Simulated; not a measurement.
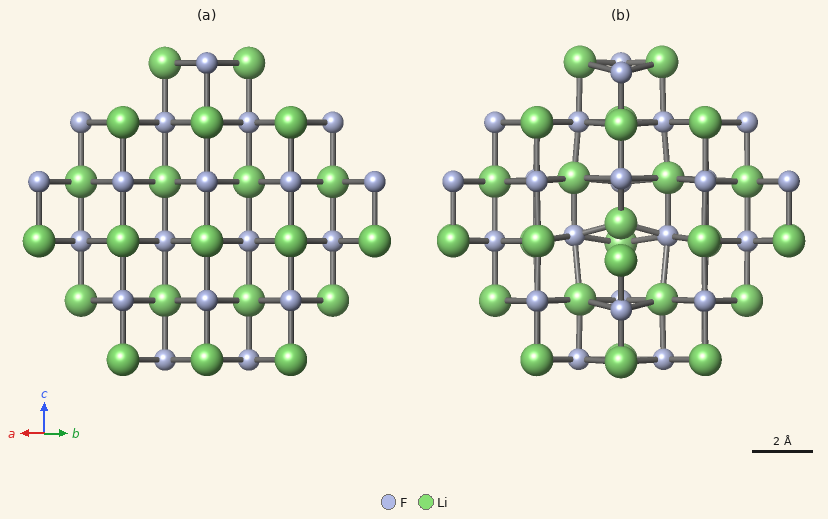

Left: perfect LiF. Right: the same region with one point defect, after relaxing the atoms in a supercell of 64 sites. The picture is a ball-and-stick view of the atoms within 6.0 Å of one point, in a slice 5.0 Å thick across the line of sight, seen along [110].

The calculation used DFT, PBEsol, PAW, plane waves. (plane-wave cutoff 420 eV; k-point mesh 1 × 1 × 1; mesh shifted by (0.25, 0.25, 0.25); collinear spin) Fermi-Dirac smearing of 0.01 eV. The axes drawn are those of the host's conventional cell.

What kind of defect was made?

An extra lithium atom is put between the host's atoms (an interstitial).

The charge state of the cell is 0.

What does the relaxation do around it?

The Li atom starts at a place that has, in the undisturbed host, about 4 Li at 1.73 to 1.74 Å, 4 F at 1.73 to 1.74 Å around it and ends with 3 F at 1.76 to 1.77 Å. Of the host's atoms, a lithium atom moves furthest from its site, by 1.02 Å. The Li atom itself moves about 0.58 Å from where it was put, the exact value depending on how a shift of the host is counted. The cell's net moment is 1.00 μB.

Limits of the set-up: the periodic images lie only 8.0 Å apart, so the values are limited by the cell's size.

Run time: the PBEsol relaxation behind this (65 atoms in its input) took 2.1 min of wall time on 7 threads of Arm Neoverse V2. Launch command: `dft run in.yaml --threads 7 --pin off --max-ram 13300MiB --runs-dir r --events-out ev --progress --plain`. The machine was shared with other jobs. The program was a development build.
